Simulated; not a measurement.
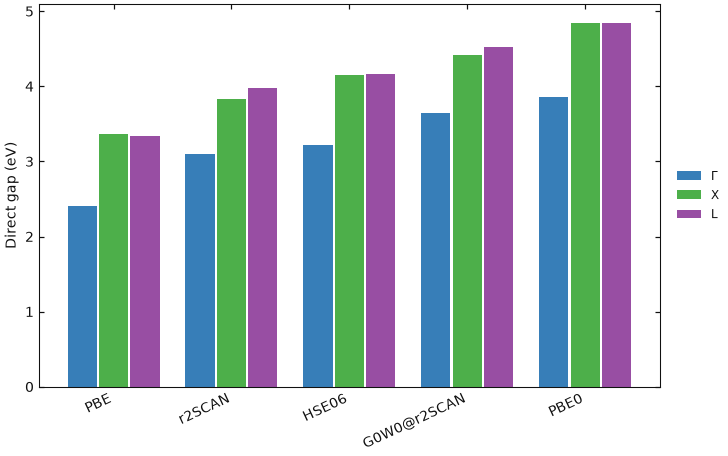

Direct gap at each named k point, by several methods on one cell of Li3As, space group Fm-3m (No. 225), 4 atoms in the primitive cell, relaxed with r2SCAN; cubic a = 6.108 Å. All runs are without spin-orbit coupling and carry no moments. The smallest gap is indirect or lies off these points.

| method | program | Γ (eV) | X (eV) | L (eV) |
| --- | --- | --- | --- | --- |
| PBE | unnamed code | 2.40 | 3.36 | 3.34 |
| r2SCAN | unnamed code | 3.10 | 3.83 | 3.98 |
| HSE06 | unnamed code | 3.22 | 4.15 | 4.17 |
| G0W0@r2SCAN | unnamed code | 3.65 | 4.42 | 4.53 |
| PBE0 | unnamed code | 3.86 | 4.85 | 4.84 |

One method is left out: G0W0@PBE. Predict its row. It was run as: PBE, built-in PAW set, 4×4×4 k mesh, 420 eV cutoff, fixed occupations, G0W0 with empty bands 214, screening cutoff 140 eV and frequency treatment contour deformation.

It starts from PBE, whose row gives 2.40 eV at Γ. G0W0@PBE gives 3.34 eV at Γ, 4.16 eV at X and 4.25 eV at L, which is +0.94 eV from PBE at Γ.

Does G0W0@PBE open these direct gaps by one amount over PBE?

The shifts are +0.94 eV at Γ, +0.80 eV at X and +0.91 eV at L, and at points that aren't plotted +0.89 eV (W): over the named points that both runs hold, a spread of 0.14 eV on a mean of 0.89 eV, so one shift describes them only roughly.

How do the methods rank at Γ?

From low to high: PBE 2.40, r2SCAN 3.10, HSE06 3.22, G0W0@PBE 3.34, G0W0@r2SCAN 3.65, PBE0 3.86 eV. Too close to rank are HSE06 against G0W0@PBE (different meshes).

Settings. PBE: built-in PAW set, 8×8×8 k mesh, 420 eV cutoff, Fermi-Dirac smearing of 0.02 eV. r2SCAN: built-in PAW set, 8×8×8 k mesh, 500 eV cutoff, fixed occupations. HSE06: built-in PAW set, 6×6×6 k mesh, 420 eV cutoff, fixed occupations. G0W0@r2SCAN: r2SCAN, built-in PAW set, 4×4×4 k mesh, 500 eV cutoff, fixed occupations, G0W0 with empty bands 214, screening cutoff 140 eV and frequency treatment contour deformation. PBE0: built-in PAW set, 6×6×6 k mesh, 420 eV cutoff, fixed occupations.

These are six of the 10 methods that were run on this cell. Spin-orbit coupling is left out, which matters for As. The cell was built by a generator and needn't be a form met in nature. r2SCAN, HSE06, G0W0@r2SCAN and PBE0: the PAW data sets were made with another functional. LDA, GGA and most meta-GGA functionals understate gaps. G0W0@PBE and G0W0@r2SCAN: the k mesh is coarse, so the values aren't converged. Over all k points computed the smallest gap is 1.18 eV in PBE, 1.64 eV in r2SCAN, 1.77 eV in HSE06, 1.94 eV in G0W0@PBE, 2.13 eV in G0W0@r2SCAN and 2.41 eV in PBE0. The GW values are at finite bands, cutoffs and mesh, short of the basis limit.

Timing: 6 timed runs behind this (inputs of 4 atoms) needed 2.1 to 87 s of wall time each (median 32 s), on 2 to 4 threads of various AMD EPYC and Arm Neoverse processors. Among them: r2SCAN single point, 2.1 s on 4 threads; PBE single point, 2.6 s on 4 threads; HSE06 single point, 73 s on 4 threads; PBE0 single point, 87 s on 2 threads. Launch command of the longest: `dft run input.yaml --threads 2 --pin off --max-ram 2211MiB --backend cpu --events-out ev --progress --plain --runs-dir out`. This isn't a like-for-like benchmark. The hosts were shared, so the times are rough. The program was a development build.
